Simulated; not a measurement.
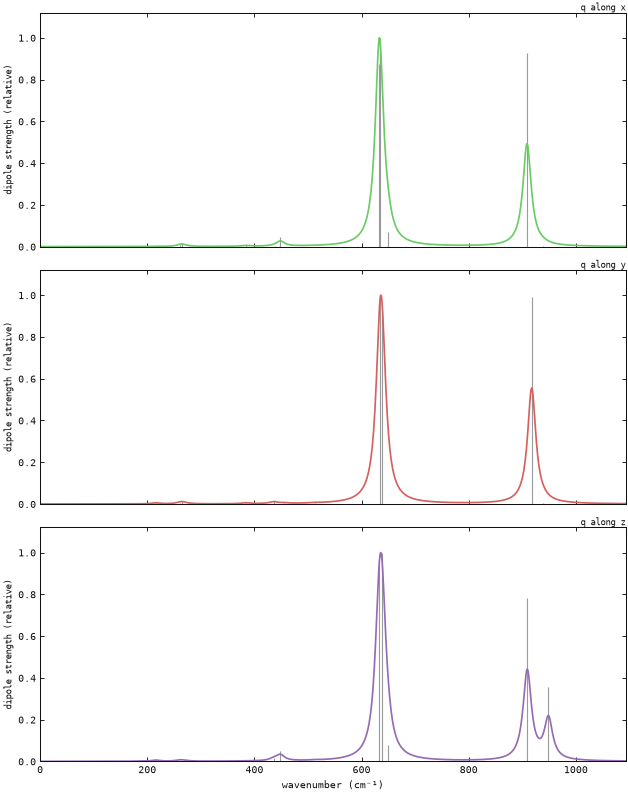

The plot gives the computed polar optical modes, transverse and longitudinal, for each direction of approach to the zone centre for ZrTi₂O₆, space group C2 (No. 5) (cell built by us, not taken from a database). Lines are broadened by Lorentzians of 19 cm⁻¹ full width; each panel is scaled to its strongest line.

The given structure:
```xyz
9
Lattice="5.2003 -2.9069 0.0468 5.2003 2.9069 0.0468 -0.0649 0.0000 6.4899" Properties=species:S:1:pos:R:3 pbc="T T T"
Zr    5.1679    0.0039    3.2918
Ti    7.7900    1.4516    1.1212
Ti    2.5457    1.4516    5.4623
O     8.1255   -0.0070    0.0806
O     6.3423    1.1060    2.1635
O     6.3188   -1.0994    4.4424
O     3.9934    1.1060    4.4201
O     4.0169   -1.0994    2.1411
O     2.2102   -0.0070    6.5030
```

Calculation: optical phonons of an insulator on the approach to the zone centre along x, y and z with the field of polar modes, imaginary frequencies are negative; plane waves with PAW datasets. Level: PBE, no spin polarisation.

| setting | value |
| --- | --- |
| wave cutoff | 420 eV |
| k mesh | 6×6×4 |
| occupations | fixed |
| pressure | 0 GPa |

Question: Where do the polar lines stronger than 2 % of the strongest lie for each direction?

Answer: Along x the polar lines lie at 448.5, 632.6, 634.0, 648.7, 908.9 cm⁻¹; along y the polar lines lie at 634.0, 638.6, 917.6 cm⁻¹; along z the polar lines lie at 448.5, 632.6, 638.6, 648.7, 909.3, 948.9 cm⁻¹.

Cost: a run of the PBE phonon calculation behind this needed 7.4 min on 4 threads of Intel Xeon Platinum 8488C (Sapphire Rapids), with a peak memory of 3 GiB. The command was `dft run input.yaml --threads 4 --pin off --max-ram 8192MiB --backend cpu --events-out ev --progress --plain --runs-dir out`. The host was shared with other jobs. The program was a development build.
